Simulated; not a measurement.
```yaml
crystal:
  lattice:
    - [3.64864, 0.00000, 0.00000]
    - [0.00000, 11.98245, 0.00000]
    - [0.00000, 0.00000, 5.03208]
  atoms:
    - { symbol: Na, position: [0.00000, 0.65590, 0.75000] }
    - { symbol: Na, position: [0.50000, 0.15590, 0.75000] }
    - { symbol: Na, position: [0.00000, 0.34410, 0.25000] }
    - { symbol: Na, position: [0.50000, 0.84410, 0.25000] }
    - { symbol: Hg, position: [0.00000, 0.92477, 0.75000] }
    - { symbol: Hg, position: [0.50000, 0.42477, 0.75000] }
    - { symbol: Hg, position: [0.00000, 0.07523, 0.25000] }
    - { symbol: Hg, position: [0.50000, 0.57523, 0.25000] }
```

Space group Cmcm; a structure generated by program, which may or may not match a known phase.

Method: DFT PBE, scalar-relativistic, plane waves, PAW.

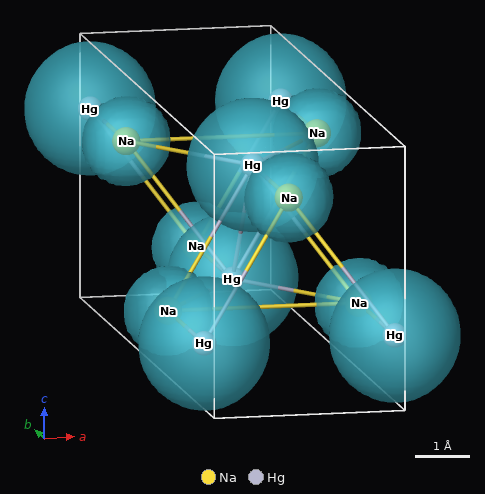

NaHg. Isosurface of the valence pseudo-density at 0.3 e/Å³ (cyan), seen slightly off an axis. Sticks mark near contacts.

Core electrons are frozen (PAW), and the valence fields are smoothed inside the atomic spheres.

Q: What does this surface tell about the bonding?

A: At this value the density breaks into separate islands; it holds about 85 % of the electrons treated as valence (semicore included). It bridges none of the near contacts. It is pinched off along the shortest Hg–Hg (3.10 Å), Na–Hg (3.22 Å), Na–Na (3.65 Å) and Na–Hg (3.32 Å) contacts. On the grid the lowest density along these lines, outside the cores, is 0.2 e/Å³ (Hg–Hg, 3.10 Å), 0.05 e/Å³ (Na–Hg, 3.22 Å), 0.03 e/Å³ (Na–Na, 3.65 Å) and 0.05 e/Å³ (Na–Hg, 3.32 Å).

Q: Metal or insulator at this level of theory?

A: It has no gap at the Fermi level in this calculation.

Run time: a run of the PBE cell relaxation behind this (4 atoms in its input) took 2 min of wall time on one thread of Intel Xeon Platinum 8175M (Skylake/Cascade Lake), with a peak memory of 1.1 GiB. The command was `dft run input.yaml --threads 1 --pin off --max-ram 3072MiB --backend cpu --events-out ev --progress --plain --runs-dir out`. The host was shared, so the time is rough. The program was a development build.
